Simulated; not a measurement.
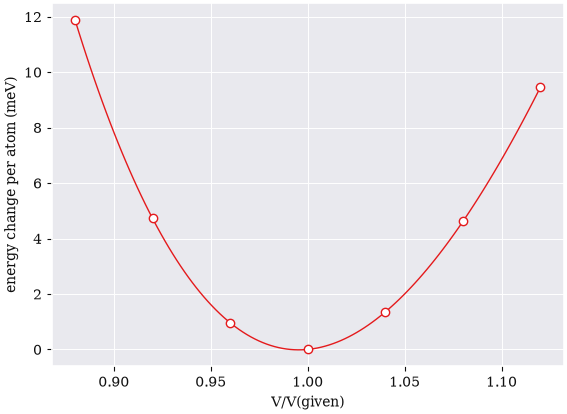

Plotted: energy change per atom against V/V(given).

How it was computed, with an electronic-structure code: plane-wave DFT, scalar-relativistic PAW made under PBE with cores redone for the functional, no dispersion; the given relaxed cell is scaled uniformly, energy at zero smearing counts from the unscaled cell, pressure at the given Fermi-Dirac smearing is positive in compression. Level: revPBE, no spin polarisation.

For which of these solids was it computed?
A. Na, Pm-3m (No. 221), 42.3 Å³/atom
B. Cd, P6/mmm (No. 191), 24.8 Å³/atom
C. Ni, P6_3/mmc (No. 194), 11.1 Å³/atom

A, Na: energy change per atom from 0.00 meV to 11.88 meV, V0 42.15 Å³/atom, B0 5.54 GPa. The others give: Cd, energy change per atom from 0.00 meV to 43.13 meV, V0 24.86 Å³/atom, B0 26.9 GPa; Ni, energy change per atom from 0 meV to 115 meV, V0 11.09 Å³/atom, B0 186 GPa.

For Ni, limits of the calculation: held non-magnetic: a magnetic state may lie lower.

Timing: 21 timed runs behind this (revPBE equation of state) took 0.57 to 5 s of wall time each (median 2.1 s), on 2 threads of Arm Neoverse V1 (where recorded). Some hosts were shared, and the program was a development build.
